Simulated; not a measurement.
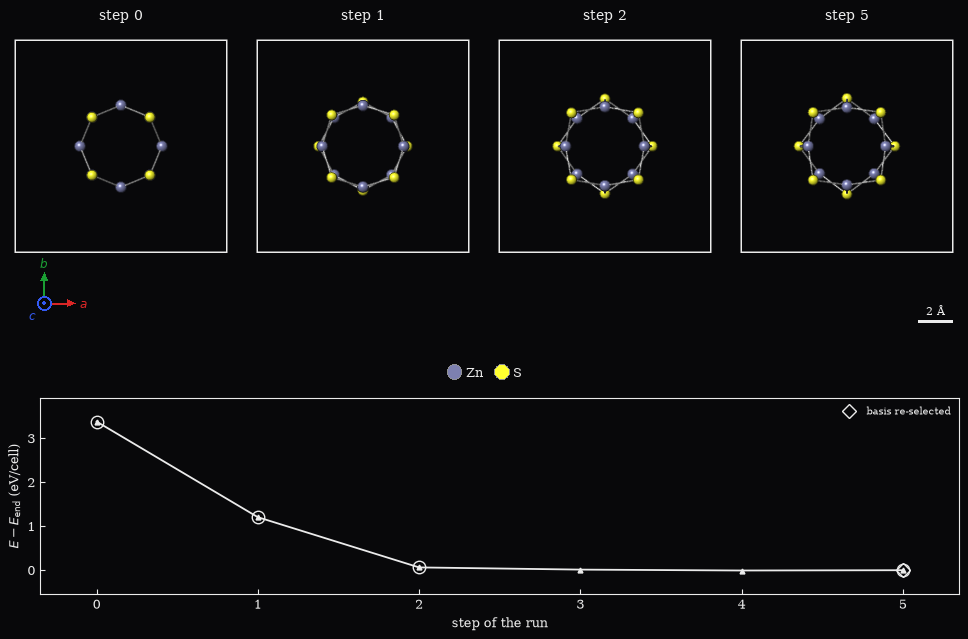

Frames of a relaxation of a wire of composition ZnS, marked on the history of the run. Style: ball-and-stick. Shown: the cell of the calculation, with the vacuum cut short, along the c axis.

Case: (4,0) tube.

Method: DFT PBE, scalar-relativistic, plane waves, PAW.

The input:
```yaml
crystal:
  lattice:
    - [13.4, 0.0, 0.0]
    - [0.0, 13.7, 0.0]
    - [0.0, 0.0, 6.7308990642]
  atoms:
    - { symbol: Zn, position: [0.6846238381, 0.5, 0.6666666667] }
    - { symbol: Zn, position: [0.5, 0.6805809804, 0.6666666667] }
    - { symbol: Zn, position: [0.6305487679, 0.6276900358, 0.1666666667] }
    - { symbol: Zn, position: [0.3153761619, 0.5, 0.6666666667] }
    - { symbol: Zn, position: [0.3694512321, 0.6276900358, 0.1666666667] }
    - { symbol: Zn, position: [0.5, 0.3194190196, 0.6666666667] }
    - { symbol: Zn, position: [0.3694512321, 0.3723099642, 0.1666666667] }
    - { symbol: Zn, position: [0.6305487679, 0.3723099642, 0.1666666667] }
    - { symbol: S, position: [0.6305487679, 0.6276900358, 0.8333333333] }
    - { symbol: S, position: [0.6846238381, 0.5, 0.3333333333] }
    - { symbol: S, position: [0.3694512321, 0.6276900358, 0.8333333333] }
    - { symbol: S, position: [0.5, 0.6805809804, 0.3333333333] }
    - { symbol: S, position: [0.3694512321, 0.3723099642, 0.8333333333] }
    - { symbol: S, position: [0.3153761619, 0.5, 0.3333333333] }
    - { symbol: S, position: [0.6305487679, 0.3723099642, 0.8333333333] }
    - { symbol: S, position: [0.5, 0.3194190196, 0.3333333333] }
basis:
  ecutwfc: 420
kpoints:
  mp_grid: { grid: [1, 1, 7] }
hamiltonian:
  xc: pbe
scf:
  occupations: { method: gaussian, width: 0.05 }
output:
  forces: true
  stress: true
  eigenvalues: true
  populations: true
  write_density: true
  write_potential: true
  elf: true
  volumetric_format: npy
relax:
  adjacent_minimum: "off"
  f_tol: 0.02
  max_steps: 45
  cell: { fix: [a, b, alpha, beta, gamma], stress_tol: 0.03 }
```

Launched with:
```bash
dft run input.yaml --threads 4 --pin off --max-ram 11264MiB --backend cpu --events-out ev --progress --plain --runs-dir out
```

Question: What happens along the run?

Answer: The largest moves relative to the structure's centre, 0.42 Å, are those of 8 atoms (S9, S10, S11, S12 and others). By element the largest moves are S 0.42 Å, Zn 0.14 Å. Along the periodic axis the drawn cell goes c 6.731 → 6.347 Å (−5.7 %). Among the contacts that change: Zn1–S15 2.201 → 2.278 Å, Zn1–S10 2.244 → 2.282 Å. Bond angles that change, for instance: S10–Zn8–S16 105.3° → 127.7°, Zn1–S10–Zn3 120.6° → 106.1°, Zn3–S10–Zn8 105.3° → 93.2°. The energy falls by 3.382 eV per cell of the calculation in 4 accepted moves (5 points after the start). Largest force component: 1.7 eV/Å at the start, 0.011 eV/Å at the end. The SCF was repeated once at an unchanged geometry on a basis and grid sized afresh for the cell, which shifted the energy by 6.6 meV per cell of the calculation at most. Energy changes below include the shifts from bases selected anew. From step 0 to 1: S atoms move most (0.20 Å), energy −2.175 eV per cell of the calculation. From step 1 to 2: S atoms move most (0.19 Å), energy −1.143 eV per cell of the calculation. From step 2 to 5: Zn atoms move most (0.04 Å), energy −63.7 meV per cell of the calculation.

| step | E − E(0), meV/atom | largest force component, eV/Å | note |
| --- | --- | --- | --- |
| 0 | 0.00 | 1.7012 |  |
| 1 | -135.96 | 0.9499 |  |
| 2 | -207.38 | 0.3167 |  |
| 3 | -210.51 | 0.1230 |  |
| 4 | -211.77 | 0.0106 |  |
| 5 | -211.36 | 0.0107 | same geometry, new basis |

Cost: a run of the PBE cell relaxation behind this (16 atoms in its input) needed 44 s of wall time on 4 threads of AMD EPYC 9R45 (Zen 5), with a peak memory of 2.2 GiB. The host was shared with other jobs. The program was a development build.
